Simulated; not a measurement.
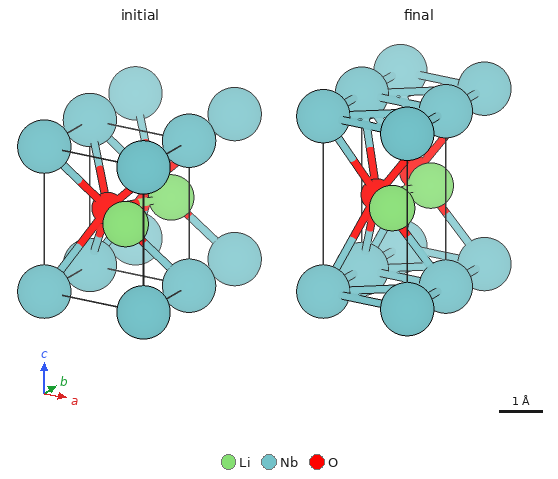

The structure of a crystal of LiNbO (a generated structure, set up in P-6m2) (coarse preliminary run) before (left) and after (right) a relaxation, at one scale.

The picture is a ball-and-stick view of the cell of the calculation, repeated 1 × 2 × 1 with one cell outlined, seen slightly off an axis.

Theory: DFT PBE, scalar-relativistic, plane waves, PAW.

Input file:
```yaml
crystal:
  lattice:
    - [3.52427829, 0.0, 0.0]
    - [-1.76213914, 3.05211453, 0.0]
    - [0.0, 0.0, 3.51396206]
  atoms:
    - { symbol: Li, position: [0.66666667, 0.33333333, 0.5] }
    - { symbol: Nb, position: [0.0, 0.0, 0.0] }
    - { symbol: O, position: [0.33333333, 0.66666667, 0.5] }
basis:
  ecutwfc: 420
kpoints:
  mp_grid: { grid: [6, 6, 6] }
hamiltonian:
  xc: pbe
scf:
  occupations: { method: gaussian, width: 0.1 }
  lower_state_search: "off"
output:
  forces: true
  stress: true
  eigenvalues: true
  populations: true
magnetization:
  spin_polarized: true
relax:
  adjacent_minimum: "off"
  f_tol: 0.04
  max_steps: 70
  cell: { stress_tol: 0.4 }
```

Command:
```bash
dft run input.yaml --threads 1 --pin off --max-ram 2560MiB --backend cpu --events-out ev --progress --plain --runs-dir out
```

**What changed between the two?**

After 8 accepted moves (10 points after the start) the energy has fallen by 1.153 eV per cell of the calculation. All forces vanish by symmetry, so only the cell relaxes. Pressure: −11.85 GPa at the start and 0.05 GPa at the end. The SCF was repeated twice at an unchanged geometry on a basis and grid sized afresh for the cell, which shifted the energy by 34.3 meV per cell of the calculation at most. No atom moves by more than 0.005 Å relative to the cell. The volume changes by −13.4 %, with a = b 3.524 → 2.982 Å (−15.4 %), c 3.514 → 4.251 Å (+21.0 %). Among the contacts that change: Nb2–Nb2 3.524 → 2.982 Å, Li1–O3 2.035 → 1.722 Å, Li1–Nb2 2.688 → 2.735 Å, Nb2–O3 2.688 → 2.735 Å. Among the angles between lasting bonds that change: O3–Nb2–O3 81.6° → 102.0°, O3–Nb2–O3 81.9° → 66.1°, O3–Nb2–O3 135.5° → 143.3°. The space group stays P-6m2 (No. 187).

Time and hardware: the PBE cell relaxation behind this (3 atoms in its input) needed 2 min of wall time on one thread of Intel Xeon Platinum 8259CL (Skylake/Cascade Lake), with a peak memory of 0.4 GiB. The host was shared, and the program was a development build.
